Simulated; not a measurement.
# Nb: geometry relaxation

Nb (Fm-3m, 1 atom in the cell), computed with DFT, PBE, PAW with the program's default frozen-core files, scalar-relativistic, no spin polarisation.

The structure was built on a prototype by a generator; it need not be a known phase. Its volume is 1.02 times that of the source entry. It belongs to a series of runs on one base structure; here: fcc relaxed under pressure, PAW files.

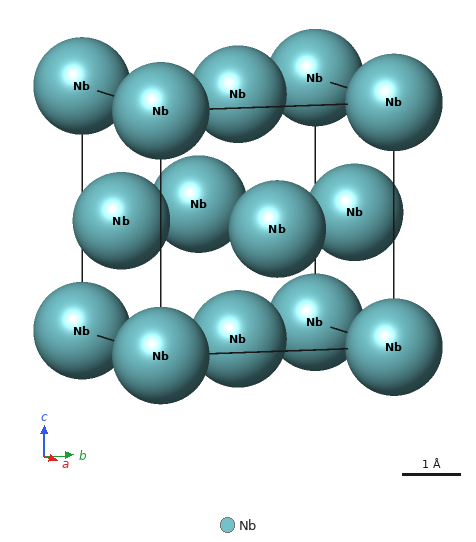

*The structure as given in the input (spheres-only view of the cell 4 times as large as that of the calculation, set on its symmetry axes, seen slightly off an axis). An atom can appear more than once, as a periodic image.*

### Input
```yaml
crystal:
  lattice:
    - [0.0, 2.1242736809, 2.1242736809]
    - [2.1242736809, 0.0, 2.1242736809]
    - [2.1242736809, 2.1242736809, 0.0]
  atoms:
    - { symbol: Nb, position: [0.0, 0.0, 0.0] }
kpoints:
  mp_grid: { grid: [16, 16, 16] }
scf:
  occupations: { method: fermi_dirac, width: 0.08 }
hamiltonian:
  xc: pbe
  pseudopotentials: { kind: paw }
output:
  forces: true
  stress: true
  eigenvalues: true
  write_density: true
  write_potential: true
  elf: true
  volumetric_format: npy
relax:
  f_tol: 0.005
  max_steps: 40
  cell: { p_target: -3.3, stress_tol: 0.03 }
```

Hardware: 1 thread of Arm Neoverse V1, 24 GiB of memory available, shared host.

Run as:
```bash
dft run input.yaml --threads 1 --pin off --max-ram 3584MiB --backend cpu --events-out ev --progress --plain --runs-dir out
```

### Output
```
Engine: dft, aarch64-unknown-linux-gnu
Pseudopotentials: kind: paw
Pseudopotential: Nb, paw, valence charge 13, recommended cutoff 420 eV (normal), Nb.paw
Functional definition: PBE
  parameter kappa = 0.804
  parameter beta = 0.06672455060314922
  exchange = pbe_x(kappa = kappa, mu = beta*pi^2/3)
  correlation = pbe_c(beta = beta)
Crystal: 1 atoms, lattice volume = 19.172 Å³
Basis set: ecut = 420 eV, 339 PW (Γ), exchange–correlation on 48×48×48 points (8 copies of the dense FFT grid, shifted against one another)
Bands: 11, of which v1, the nominal top of the filled ones, is band 7 counted from 1 (6 counted from 0)
Symmetry: 48 space group operations
Space group: Fm-3m (ITA 225), of the structure as read, at distance tolerance 2.7e-5 Å
k-points: 145 of 4096
Non-local potential: Nb, projectors of the file, l = 0: 3, l = 1: 2, l = 2: 2, l = 3: 1
PAW form: soft (Blöchl's): semilocal exchange-correlation on the pseudo side does not see the compensation charge
PAW one-centre angular grid: Nb, 590 points (default); XC on 64 Gauss nodes
Initial density: superposition of atomic densities (neutral atoms: chi_scale 0, normalization atom), corrected by the library's trained network
Initial wavefunctions: pseudopotential atomic-orbital guess
Functional: x = pbe(κ = 0.804, μ = 0.2195149727645171), c = pbe(β = 0.06672455060314922)
SCF iter   1: F=—  HF=-4551.970898 eV  |F-HF|=—  |Δ(HF+E_count)|=         —  Δρ=2.29e-3  dr2=3.21e-4  ethr=1.77e-3  ⟨swp⟩=5.0  Hψ=9354  notcnv=0
preconditioner: auto → none  [metal: Δε(μ)=0.005 eV  Ē_g=6.969 eV  σ=0.080 eV  W_gap=0.02  n_scr=0 (ndim 8)  ℏωp=19.0 eV  f_vac=0.000  D(μ)=1.56/eV (n_scr^D=14)]
SCF iter   2: F=—  HF=-4551.971116 eV  |F-HF|=—  |Δ(HF+E_count)|=   2.18e-4  Δρ=1.23e-3  dr2=9.39e-5  ethr=2.47e-6  ⟨swp⟩=2.6  Hψ=3643  notcnv=0
SCF iter   3: F=—  HF=-4551.971213 eV  |F-HF|=—  |Δ(HF+E_count)|=   9.69e-5  Δρ=2.41e-4  dr2=6.21e-6  ethr=7.22e-7  ⟨swp⟩=2.9  Hψ=2500  notcnv=0
SCF iter   4: F=—  HF=-4551.971211 eV  |F-HF|=—  |Δ(HF+E_count)|=   2.52e-6  Δρ=8.21e-5  dr2=4.75e-7  ethr=4.78e-8  ⟨swp⟩=2.9  Hψ=2525  notcnv=0
iter 5 did not close the SCF: its close was put off for the readings that it lacked (scf_convergence_deferred on its scf_iter line)
SCF iter   5: F=-4551.971211 eV  HF=-4551.971211 eV  |F-HF|=2.54e-8  |Δ(HF+E_count)|=   1.77e-7  Δρ=2.96e-5  dr2=5.85e-8  ethr=3.65e-9  ⟨swp⟩=1.4  Hψ=1795  notcnv=0
SCF iter   6: F=-4551.971211 eV  HF=-4551.971211 eV  |F-HF|=4.55e-12  |Δ(HF+E_count)|=   1.59e-8  Δρ=6.18e-7  dr2=1.80e-11  ethr=4.50e-10  ⟨swp⟩=5.4  Hψ=7968  notcnv=0
SCF 1 converged in 6 iterations: F = -4551.971211 eV  dr2 = 1.80e-11
  greatest PAW one-centre occupation: 0.998 electrons in one spin orbital (limit 2), on the Nb atom at site 0 (counted from 0), in its partial waves of l = 0
relax step   1: F+E_penalty+E_count = -4551.97121064 eV  Δ(F+E_penalty+E_count) = +0.000e0 eV  max|allowed force component| = 0.000e0 eV/Å  Δτ_max = 0.0000 Å  P = -3.305 GPa  Ω = 19.172 Å³  (6 SCF iters, dr2 threshold 1.00e-7 eV, accepted)
Initial density: handed on by an earlier stage of this run
Initial wavefunctions: pseudopotential atomic-orbital guess (no wavefunctions were taken with the density)
iter 1 solved again at ethr=2.35e-8 eV; its pass at ethr=3.10e-3 eV (dr2=3.05e-6 eV) is discarded
SCF iter   1: F=—  HF=-4551.971210 eV  |F-HF|=—  |Δ(HF+E_count)|=         —  Δρ=6.19e-7  dr2=2.17e-11  ethr=2.35e-8  ⟨swp⟩=3.1  Hψ=14012  notcnv=0
eigensolver tolerance schedule: the retry pair's looser diagonalisation over-reported the residual by 140463.89 of it (diagonalisation noise at an unbounded share of the residual, at the tolerance the schedule requests for it); recorded, not acted on — ethr = c·dr2/N_el stays at c = 1.0e-1
preconditioner: auto → none  [metal: Δε(μ)=0.004 eV  Ē_g=6.969 eV  σ=0.080 eV  W_gap=0.01  n_scr=0 (ndim 8)  ℏωp=19.0 eV  f_vac=0.000  D(μ)=1.56/eV (n_scr^D=14)]
SCF iter   2: F=—  HF=-4551.971211 eV  |F-HF|=—  |Δ(HF+E_count)|=   1.44e-7  Δρ=3.40e-7  dr2=5.53e-12  ethr=1.00e-12  ⟨swp⟩=2.9  Hψ=2910  notcnv=0
SCF iter   3: F=-4551.971211 eV  HF=-4551.971211 eV  |F-HF|=0.00e0  |Δ(HF+E_count)|=  1.82e-12  Δρ=1.01e-7  dr2=6.00e-13  ethr=1.00e-12  ⟨swp⟩=5.4  Hψ=6326  notcnv=0
SCF 2 converged in 3 iterations: F = -4551.971211 eV  dr2 = 6.00e-13
relax step   2: F+E_penalty+E_count = -4551.97121064 eV  Δ(F+E_penalty+E_count) = -9.095e-13 eV  max|allowed force component| = 0.000e0 eV/Å  Δτ_max = 0.0000 Å  P = -3.305 GPa  Ω = 19.172 Å³  stress off target by 4.98e-3 GPa  SCF on the basis re-selected at this cell (its energy is not comparable with the rows above)  (3 SCF iters)
basis re-selected at this cell: Δ(F+E_penalty+E_count) = -9.095e-13 eV, ΔP = +0.000 GPa vs the last step (what re-selecting the basis moved, of the pressure what is left beyond the Pulay correction that the steps carried, after the strain that the cell walked since its last selection, with what the two solves' SCF thresholds leave and, on support functions, any second-order correction that the steps lacked; it is no measure of the basis error at this ecutwfc). This SCF's stress stands 4.98e-3 GPa from its target on what of the cell is left free (relax.cell.stress_tol is 3.00e-2 GPa) and its largest allowed force component is 0.00e0 eV/Å (relax.f_tol is 5.00e-3 eV/Å): within both
SCF converged after 3 iterations
Free energy (F): -4551.971211 eV
Harris-Foulkes:  -4551.971211 eV  (|F-HF|=0.00e0)
Internal energy: -4551.938397 eV  (E = F + TS)
E sigma→0 (E₀):  -4551.954804 eV
Entropy (-TS):   -0.032813 eV (-32.813 meV/atom)
Fermi energy:    16.877687 eV
--- Per-component energies (eV) ---
  E_band       = -83.828655
  E_kinetic    = 393.139186
  E_local      = -729.687755  (includes V_loc(G=0)·N_el)
  E_nonlocal   = 119.492893
  E_hartree    = 226.393816
  E_xc         = -174.969275
  E_vxc        = -212.162907  (∫ρ·V_xc dr)
  E_paw        = -3073.217795  (= ΣΔE_a)
  E_vpaw       = -107.397699  (= ΣTr[D̂ρ^β])
  E_aug_tail   = 0.000007  (compensation charges beyond the density's cutoff)
  E_ewald      = -1313.089475
  E_smearing   = -0.032813  (= −TS)
  E_closure    = -0.000000  (closes the sum)
  Σ components = -4551.971211   (vs F -4551.971211, Δ=0.00e0)
--- Forces (eV/Å), atoms counted from 1 ---
  atom   1  Nb    -0.00000000     0.00000000     0.00000000
  max |Σ_I F_I| component: 1.71e-30 eV/Å
--- Stress (GPa, compression-positive) ---
       -3.304975      -0.000000       0.000000
        0.000000      -3.304975       0.000000
        0.000000       0.000000      -3.304975
  P = ⅓ Tr σ = -3.3050 GPa (-33.050 kbar)
--- Band table (eV; the first three rows and the last of 145) ---
  k-point 0: bands = ["-37.9141", "-13.3548", "-13.3548", "-13.3548", "10.7342", "16.9870", "16.9870", "16.9870", "19.5060", "19.5060", "28.6072"]
  k-point 1: bands = ["-37.9074", "-13.3998", "-13.3604", "-13.3604", "10.8763", "16.8766", "17.0525", "17.0525", "19.4483", "19.4483", "28.8910"]
  k-point 2: bands = ["-37.8884", "-13.5266", "-13.3764", "-13.3764", "11.2806", "16.6036", "17.2158", "17.2158", "19.3298", "19.3298", "29.6291"]
  k-point 144: bands = ["-37.6775", "-14.0793", "-14.0793", "-13.7687", "14.3076", "15.7847", "15.7847", "18.7239", "21.9534", "26.7067", "26.7067"]
--- Relaxed structure (1 steps of the walk, 1 accepted, 1 SCFs on fresh bases) ---
  F+E_penalty+E_count = -4551.97121064 eV   max|allowed force component| = 0.000e0 eV/Å   (the final SCF, on the basis selected at the relaxed cell)
  cell:  # Å, volume = 19.1717 Å³
    - [0.0, 2.1242736809, 2.1242736809]
    - [2.1242736809, 0.0, 2.1242736809]
    - [2.1242736809, 2.1242736809, 0.0]
  atoms:
    - { symbol: Nb, position: [0.0, 0.0, 0.0] }
```

### File rho_z.tsv
```
# z_ang	rho[e/angstrom^3]
# format = dft-planar-average/11
# lattice	0.000000000	2.124273681	2.124273681
# lattice	2.124273681	0.000000000	2.124273681
# lattice	2.124273681	2.124273681	0.000000000
# sites	1
# site	41	0.000000000	0.000000000	0.000000000
0.000000	1.269787e0
0.125174	1.250635e0
0.250348	1.189714e0
0.375522	1.082303e0
0.500696	9.332599e-1
0.625870	7.616345e-1
0.751044	5.943688e-1
0.876218	4.543888e-1
1.001392	3.524901e-1
1.126566	2.872841e-1
1.251740	2.503328e-1
1.376914	2.322436e-1
1.502088	2.268616e-1
1.627262	2.322436e-1
1.752436	2.503328e-1
1.877610	2.872841e-1
2.002784	3.524901e-1
2.127958	4.543888e-1
2.253132	5.943688e-1
2.378307	7.616345e-1
2.503481	9.332599e-1
2.628655	1.082303e0
2.753829	1.189714e0
2.879003	1.250635e0
```

### Trajectory as extended XYZ (Å, eV, eV/Å), 2 frames, from step=1 to step=2
```
1
Lattice="0.0000 2.1243 2.1243 2.1243 0.0000 2.1243 2.1243 2.1243 0.0000" Properties=species:S:1:pos:R:3:forces:R:3 step=1 energy=-4551.97121 pressure_GPa=-3.30
Nb    0.0000    0.0000    0.0000    0.0000   0.0000   0.0000
1
Lattice="0.0000 2.1243 2.1243 2.1243 0.0000 2.1243 2.1243 2.1243 0.0000" Properties=species:S:1:pos:R:3:forces:R:3 step=2 energy=-4551.97121 pressure_GPa=-3.30
Nb    0.0000    0.0000    0.0000    0.0000   0.0000   0.0000
```

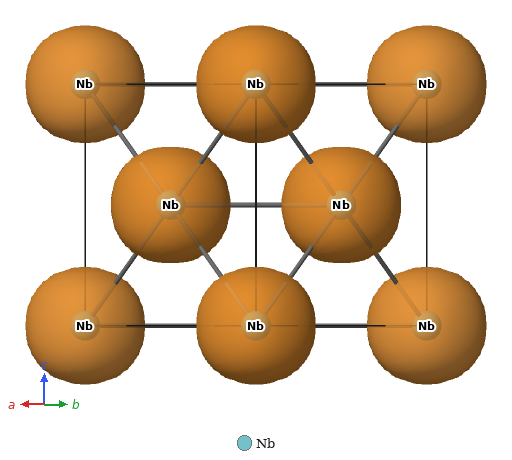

*Isosurface of the valence pseudo-density at 0.5 e/Å³ (orange), seen along [110]. Sticks mark near contacts. The outline is the cell set on symmetry axes.*

At this value the density breaks into separate islands; it holds about 70 % of the electrons treated as valence (semicore included). It is pinched off along the Nb–Nb (3.00 Å) contacts. On the grid the lowest density along these lines, outside the cores, is 0.24 e/Å³ (Nb–Nb, 3.00 Å). In a PAW calculation such maps are meaningful between the atoms, not at the nuclei.

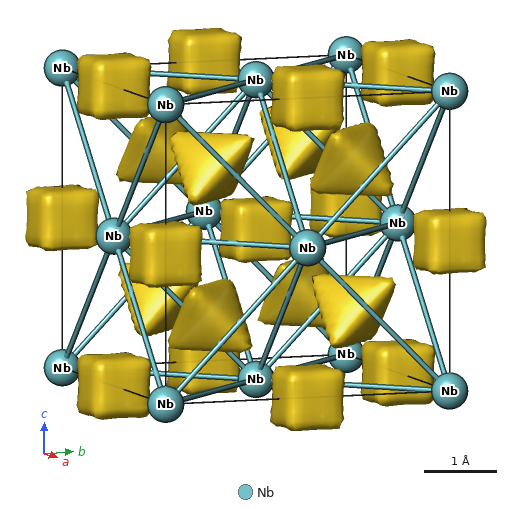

*Isosurface of the electron localisation function at 0.45 (yellow), seen slightly off an axis. Only the valence region is drawn (cores and ρ < 0.01 e/Å³ removed). Sticks mark near contacts. The outline is the cell set on symmetry axes.*

Values along some short contacts: Nb–Nb (3.00 Å): the ELF is about 0.25 at the midpoint (no localised pair between them).

### Key numbers

- outcome: converged
- space group (tolerance 0.01 Å): Fm-3m (225)
- electrons treated: 13
- free energy: −4551.9712 eV
- Fermi energy: 16.878 eV
- pressure: −3.30 GPa
- final volume: 19.17 Å³
- largest force (length of the vector) at the end: under 0.001 eV/Å
- final cell: a = 3.004 Å, b = 3.004 Å, c = 3.004 Å, α = 60.00°, β = 60.00°, γ = 60.00°
- wall time: 4.8 s
- peak memory: 0.31 GiB
